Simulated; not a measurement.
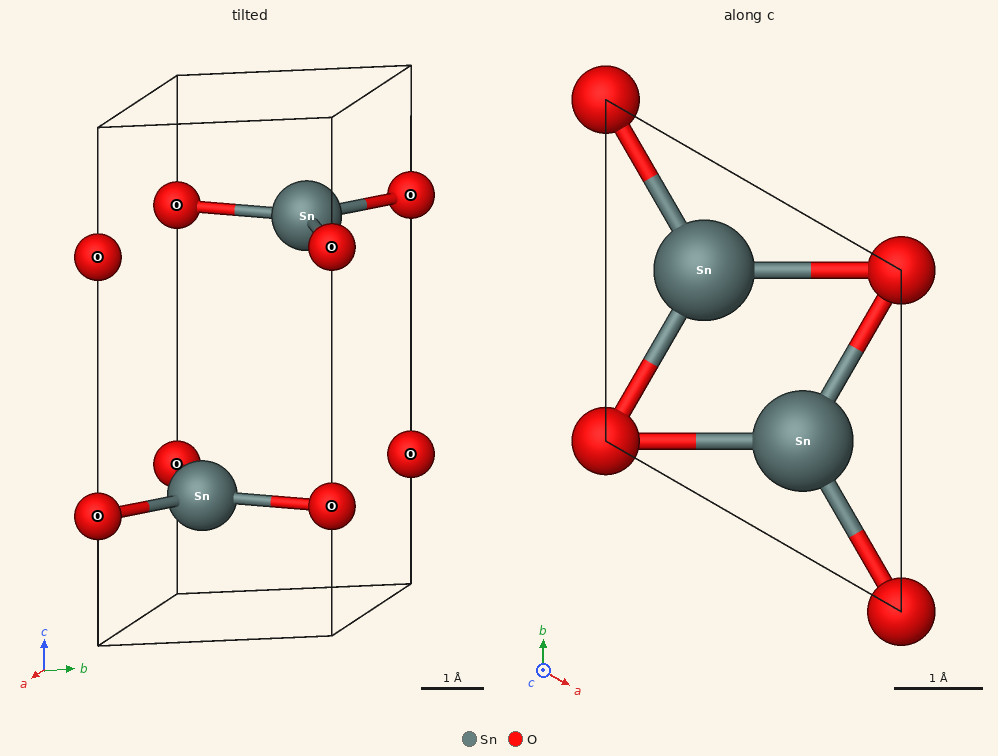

Ball-and-stick drawing of the structure, looking slightly off an axis and along the c axis. Thin lines show the conventional unit cell, with boundary atoms drawn in all their periodic places. Cell: a = 3.90 Å, b = 3.90 Å, c = 8.73 Å, α = 90.00°, β = 90.00°, γ = 120.00°.

Provenance: a random cell made by a generator, so it need not be a real form of the compound. Earlier steps of the study may have refined or changed the cell and positions. A calculation with the program used it as input.

> What can be read from this drawing?

This is SnO. The structure has P6_3/mmc (No. 194) symmetry and a primitive hexagonal lattice. The cell comprises 2 formula units: 2 Sn, 2 O. Sn is linked to three O in a trigonal planar arrangement at about 2.3 Å. O is surrounded by three Sn in a trigonal planar arrangement at about 2.3 Å. The contacts within bonding distance build SnO layers parallel to (001).

Theory: DFT PBE, scalar-relativistic, plane waves, PAW. Numerical settings: a 420 eV plane-wave basis, a 12×12×4 mesh of k-points, Gaussian smearing of 0.01 eV, no spin polarisation.

> Is the electronic structure metallic or gapped?

A semiconductor at this level, with a gap of 0.12 eV, indirect.

> What charge does Bader's analysis assign to each element?

Sn +1.24 e; O -1.24 e.

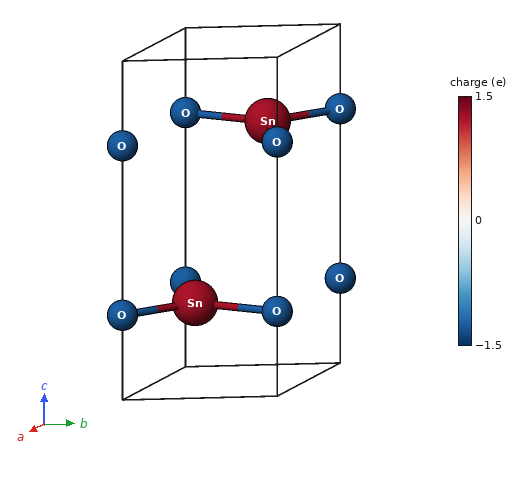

The atoms coloured by those charges. The run's cell of 4 atoms is drawn.

> Does this geometry sit at a stationary point of the energy?

Yes. All forces vanish to within 0.01 eV/Å. The pressure is 0.0 GPa, close to zero.

The PBE single point behind this (4 atoms in its input) took 49 s of wall time on one thread of Intel Xeon Platinum 8488C (Sapphire Rapids), with a peak memory of 0.57 GiB. The command was `dft run input.yaml --threads 1 --pin off --max-ram 2048MiB --backend cpu --events-out ev --progress --plain --runs-dir out`. The host was shared, and the program was a development build.
